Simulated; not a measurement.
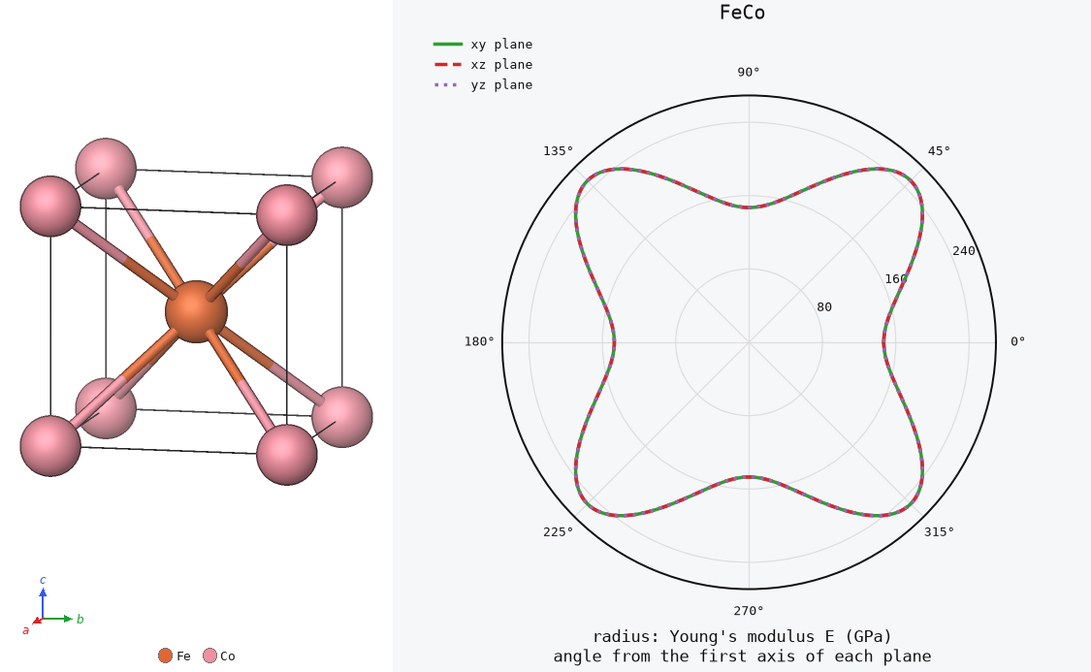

Caption: Young's modulus as a function of direction in the xy, xz and yz planes for FeCo, space group Pm-3m (No. 221) (cell built by us, not taken from a database). The cell is drawn beside the plot.

Over all directions E runs from 147 to 325 GPa, a ratio of 2.2. E is 147 GPa along x, y and z alike, and 325 GPa along the body diagonal x + y + z. The Hill averages are K = 191 GPa and G = 92 GPa, Poisson's ratio 0.29; K/G = 2.07, above Pugh's empirical 1.75, a sign of ductile behaviour in a metal.

Computed with an electronic-structure code: elastic stress-strain coefficients at zero temperature from small strains of the given cell, Voigt order xx yy zz yz xz xy, Cartesian axes of the cell vectors; plane waves with PAW datasets, Γ-centred k mesh. Level: PBE, collinear spin. The state reached is ferromagnetic.

wave cutoff 420 eV; k mesh 20×20×20; occupations Gaussian; smearing width 0.2 eV; ions relaxed; strain amplitude 0.005.

The given structure:
```
CELL_PARAMETERS angstrom
2.84464 0.00000 0.00000
0.00000 2.84464 0.00000
0.00000 0.00000 2.84464
ATOMIC_POSITIONS crystal
Fe 0.50000 0.50000 0.50000
Co 0.00000 0.00000 0.00000
```

Note: metal sensitive to the k mesh.

Time and hardware: the PBE elastic-constant run behind this (2 atoms in its input) took 6 min of wall time on one thread of Intel Xeon 6975P-C (Granite Rapids), with a peak memory of 1.3 GiB. Command: `dft run input.yaml --threads 1 --pin off --max-ram 2560MiB --backend cpu --events-out ev --progress --plain --runs-dir out`. The host was shared, so the time is rough. The program was a development build.
